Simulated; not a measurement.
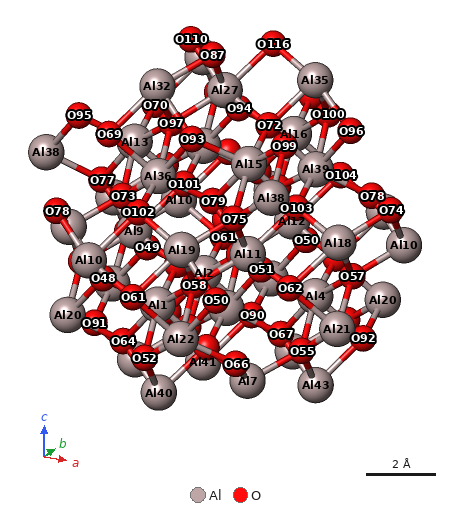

This is the input geometry for a relaxation of a defect cell of composition Al47O73 (cell charge +1). The picture is a ball-and-stick view of the atoms within 5.8 Å of the atom that moves most (axes of the cell of the calculation (origin shifted)), seen slightly off an axis.

Theory: DFT, PBEsol, PAW, plane waves.

Settings: plane-wave cutoff 420 eV; k-point mesh 1 × 1 × 1; mesh shifted by (0.25, 0.25, 0.25); no spin polarisation; atoms relaxed in a fixed cell; force threshold 0.03 eV/Å; at most 80 steps.

```xyz
120
Lattice="9.5479 0.0000 0.0000 -4.7739 8.2687 0.0000 0.0000 0.0000 13.0136" Properties=species:S:1:pos:R:3 pbc="T T T"
Al    2.3761    1.3701    2.3995
Al    0.0738    5.4727    2.4518
Al    7.1641    1.3818    2.4184
Al    4.7585    5.5054    2.4270
Al   -0.0086    2.7403    0.2316
Al   -2.3714    6.8919    0.2495
Al    4.7716    2.7303    0.2748
Al    2.3761    6.8818    0.2419
Al   -0.0081    2.7030    4.0896
Al   -2.4426    6.8705    4.0995
Al    4.7832    2.7278    4.0747
Al    2.3615    6.8663    4.1403
Al   -0.0159    2.7296    6.7546
Al   -2.3822    6.8696    6.7726
Al    4.7757    2.7856    6.7654
Al    2.4178    6.8883    6.7642
Al   -4.7485    8.2678    4.5863
Al   -2.3857    4.1404    4.5579
Al    4.7856    0.0322    4.5683
Al    4.7850    8.2379    1.9465
Al    7.1600    4.0967    1.9805
Al    0.0129    8.2562    1.9013
Al    2.4259    4.1222    1.9280
Al    4.7670    8.2623    8.4389
Al    7.1466    4.1422    8.4426
Al    4.8225    0.0055    8.4477
Al    2.3712    4.1062    8.4545
Al    0.0066    0.0225   11.0760
Al   -2.3735    4.1377   11.0680
Al   -0.0034    8.2434   11.0832
Al    2.3430    4.1378   11.1078
Al    2.3626    1.3729    8.9396
Al    0.0039    5.4791    8.9178
Al    7.1739    1.3736    8.9449
Al    4.7632    5.5016    8.9008
Al    2.3963    1.3812    6.2553
Al   -0.0095    5.5227    6.2522
Al    7.1536    1.4113    6.2823
Al    4.7682    5.5174    6.2289
Al    2.4289    1.3639   12.7858
Al    0.0067    5.4986   12.7731
Al    7.1604    1.3763   12.7521
Al    4.7882    5.4937   12.7783
Al   -0.0125    2.7324   10.6095
Al   -2.3864    6.8602   10.5958
Al    4.8073    2.7638   10.5880
Al    2.3909    6.8603   10.6119
O     1.4579    0.0083    3.2471
O    -0.9388    4.1251    3.2741
O     6.2477    0.0161    3.2618
O     3.8612    4.1498    3.2851
O     3.1100    0.1231    1.0815
O     0.6926    4.2313    1.0905
O     7.8654    0.1425    1.0744
O     5.4890    4.2453    1.0641
O     8.7984    1.2539    3.2694
O    -3.0877    5.3844    3.2834
O     4.0472    1.2373    3.2356
O     1.6488    5.3902    3.2466
O     1.6306    2.8832    3.2832
O    -0.7274    7.0121    3.2225
O     6.4015    2.8753    3.2589
O     4.0367    7.0306    3.2419
O     0.9063    1.3705    1.0987
O    -1.4780    5.5132    1.0786
O     5.6985    1.3522    1.1015
O     3.2994    5.5044    1.0820
O     2.4050    4.0929    4.5852
O     1.6219    0.1045    7.5803
O    -0.7338    4.2410    7.5569
O     6.4094    0.0951    7.5913
O     4.0493    4.2840    7.6115
O     0.7566    1.4913    5.4103
O    -1.6940    5.6075    5.4288
O     5.5259    1.4418    5.4176
O     3.0901    5.5923    5.4353
O    -1.4302    2.7381    5.4182
O    -3.8449    6.9008    5.3806
O     3.2979    2.7252    5.4515
O     0.9146    6.8866    5.4347
O    -0.7658    1.4648   11.9213
O    -3.1334    5.6141   11.9509
O     4.0279    1.4937   11.9147
O     1.6186    5.6694   11.9372
O    -1.6413    2.8870    9.7590
O    -4.0388    7.0448    9.7640
O     3.1283    2.8757    9.7902
O     0.7238    6.9874    9.7512
O     3.1174    2.6485    1.0489
O     0.7376    6.7736    1.1122
O     7.9106    2.6481    1.1072
O     5.4868    6.7583    1.0901
O     3.8621    1.3421    7.5811
O     1.4884    5.5257    7.5953
O     8.6173    1.3353    7.6028
O     6.2419    5.5221    7.5944
O     1.6290    2.6486    7.5627
O    -0.7209    6.7753    7.5907
O     6.4107    2.6596    7.5619
O     4.0176    6.7490    7.6050
O     0.7163    4.0272    5.4199
O    -1.6597    8.1286    5.4813
O     5.5045    4.0182    5.3887
O     3.1000    8.1371    5.4570
O     1.4424    2.7282   11.9329
O    -0.9003    6.8920   11.9812
O     6.2711    2.7405   11.9529
O     3.8502    6.8831   11.9058
O     3.2876    0.0155    9.7604
O     0.9278    4.1186    9.7687
O     3.3240    8.2511    9.7676
O     5.7140    4.1296    9.7574
O     0.7198    1.2276    9.7651
O    -1.6895    5.3923    9.7448
O     5.4854    1.2741    9.7299
O     3.1021    5.3862    9.7768
O    -0.7285    4.0640   11.9119
O    -3.1549    8.1523   11.9349
O     4.0759    4.0109   11.9571
O     1.6283    8.1440   11.9452
```

Where does the relaxation end?

After 12 geometry steps the energy has fallen by 2.651 eV per cell of the calculation. Largest force component: 2.6 eV/Å at the start, 0.025 eV/Å at the end. The largest move is that of O68, 0.43 Å along [−3 1 2]. By element the largest moves are O 0.43 Å, Al 0.18 Å. The cell doesn't change. Near-neighbour distances that change, for instance: O68–O101 1.885 → 1.278 Å, Al13–O101 2.000 → 2.272 Å, Al9–O101 2.012 → 2.253 Å, Al37–O101 1.859 → 2.053 Å. New near contacts form, among them: O68–O101 (1.88 → 1.28 Å). Bond angles that change, for instance: O51–Al11–O79 85.8° → 96.7°, O80–Al37–O101 101.6° → 90.8°, O59–Al23–O60 77.9° → 87.9°. Cost: 13 s on 1 × NVIDIA GB200 with 8 threads of Arm Neoverse-V2, peak memory 1.9 GiB.

Step by step:

```tsv
step	E − E(0), meV/atom	largest force component, eV/Å
0	0.00	2.5832
1	-10.15	1.5745
2	-15.06	0.4917
3	-15.81	0.3122
4	-16.23	0.2631
5	-17.38	0.6514
6	-18.08	1.3423
7	-20.03	0.6579
8	-20.30	2.0438
9	-21.42	0.4791
10	-22.04	0.2376
11	-22.06	0.1150
12	-22.09	0.0249
```

After the run, drawn alike:

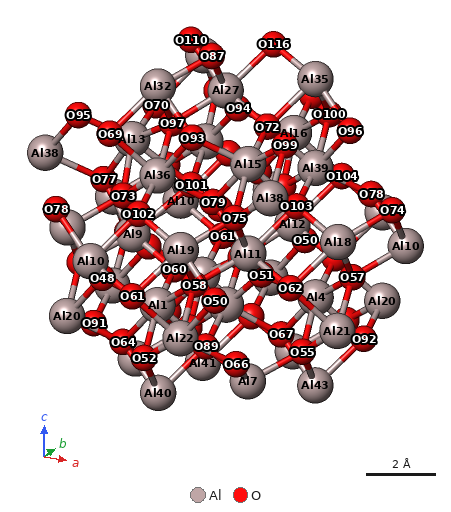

Limits of the set-up: the cell is charged, on a uniform background, and energies carry no finite-size correction.
